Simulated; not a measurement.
System: ThS2.

Input

```
crystal:
  lattice:
    - [0.0, 3.3378280531, 3.3378280531]
    - [3.3378280531, 0.0, 3.3378280531]
    - [3.3378280531, 3.3378280531, 0.0]
  atoms:
    - { symbol: Th, position: [0.0, 0.0, 0.0] }
    - { symbol: S, position: [0.25, 0.25, 0.25] }
    - { symbol: S, position: [0.75, 0.75, 0.75] }
basis:
  ecutwfc: 500
  ecutrho_ratio: 4
kpoints:
  mp_grid: { grid: [6, 6, 6] }
hamiltonian:
  xc: r2scan
scf:
  occupations: { method: gaussian, width: 0.05 }
output:
  forces: true
  stress: true
  eigenvalues: true
  populations: true
  hubbard: { sites: [{ species: Th, l: f }] }
  write_density: true
  write_potential: true
  elf: true
  volumetric_format: npy
```

Command:

```sh
dft run input.yaml --threads 2 --pin off --max-ram 3072MiB --backend cpu --events-out ev --progress --plain --runs-dir out
```

Below, planes, directions and counts refer to the conventional cell (a = 6.68 Å, b = 6.68 Å, c = 6.68 Å, α = 90.00°, β = 90.00°, γ = 90.00°).

Space group Fm-3m; started from the fluorite prototype, which need not be the ambient phase.

Computed with an electronic-structure code, DFT r2SCAN, scalar-relativistic, plane waves, PAW.

> What can the converged valence pseudo-density and electron localisation function tell about the bonding?

Th–S (2.89 Å): ρ at the midpoint is about 0.33 e/Å³; the ELF peaks at about 0.90 in the valence shell of S, 0.8 Å from its nucleus, and drops to about 0.30 between the two atoms: no shared electron pair shows on this line.

> Does the calculation give a band gap?

It is gapped, with a Kohn–Sham gap of 3.0 eV at the computed k-points, an upper bound to the gap of this method.

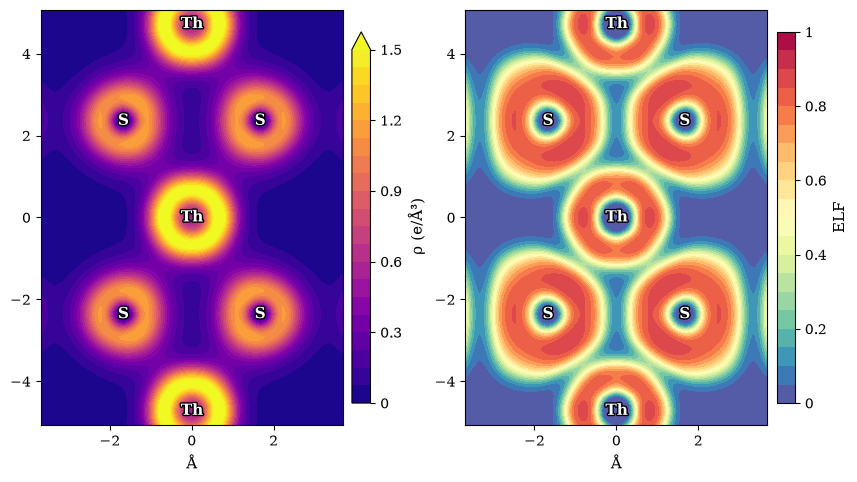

Computed valence pseudo-density and electron localisation function on the (011) plane of the conventional cell, in this order. 

The density is the valence pseudo-density of a PAW calculation; it isn't the true density close to the nuclei.

Timing: a run of the r2SCAN single point behind this (3 atoms in its input) took 1.7 s (wall time) on 2 threads of Intel Xeon 6975P-C (Granite Rapids), with a peak memory of 0.6 GiB. The host was shared, so the time is rough. The program was a development build.
